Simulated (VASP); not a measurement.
```cif
data_structure
_symmetry_space_group_name_H-M 'P 1'
_symmetry_Int_Tables_number 1
_cell_length_a 3.5080
_cell_length_b 3.5080
_cell_length_c 32.0000
_cell_angle_alpha 90.000
_cell_angle_beta 90.000
_cell_angle_gamma 120.000
_cell_volume 341.04
loop_
_atom_site_label
_atom_site_type_symbol
_atom_site_fract_x
_atom_site_fract_y
_atom_site_fract_z
_atom_site_occupancy
W1 W 0.00000 0.00000 0.50303 1
Se1 Se 0.33333 0.66667 0.55134 1
Te1 Te 0.66667 0.33333 0.44530 1
```

Not relaxed (largest force component 0.4 eV/Å).

Level of theory: Kohn-Sham DFT of a periodic cell, PBE with D3(BJ), VASP PAW PBE potentials, recommended (VASP).

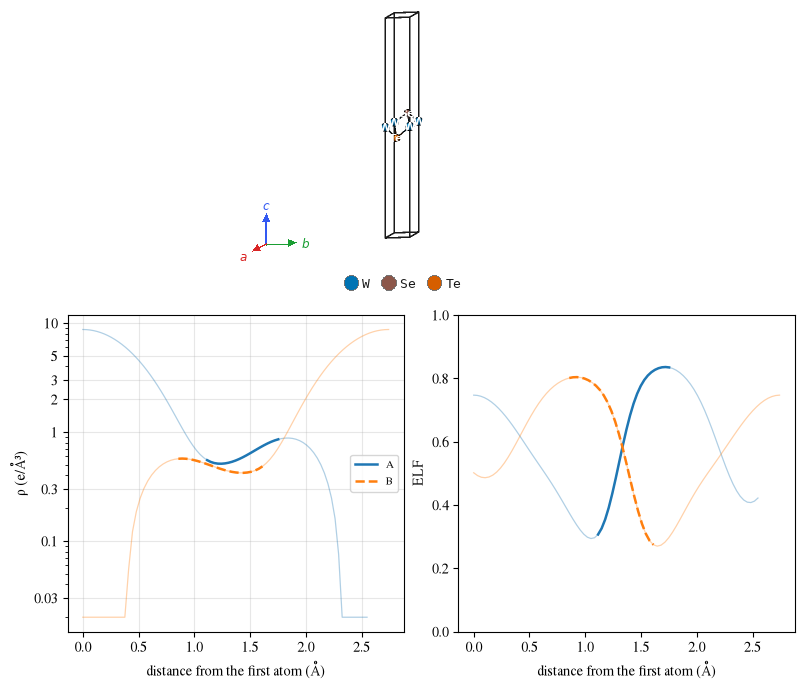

TeWSe (slab). Valence pseudo-density and electron localisation function along straight lines between neighbouring atoms. Thin, pale parts lie inside the atomic spheres. The structure is drawn too.

The density is the valence pseudo-density of a PAW calculation; it isn't the true density close to the nuclei.

Which curve belongs to which contact (Te–W and W–Se)? The first atom named is at distance zero.

Answer. Curve A: W–Se (2.55 Å): ρ at the midpoint is about 0.52 e/Å³; the ELF is about 0.50 at the midpoint. Curve B: Te–W (2.74 Å): ρ at the midpoint is about 0.43 e/Å³; the ELF is about 0.55 at the midpoint.

Time and hardware: the PBE+D3(BJ) single point behind this (3 atoms in its input) took 2.4 min of wall time on one MPI rank of AMD EPYC 9R45 (Zen 5). Launch command: `mpirun -np 1 vasp_std > vasp.out`. The host was shared with other jobs.
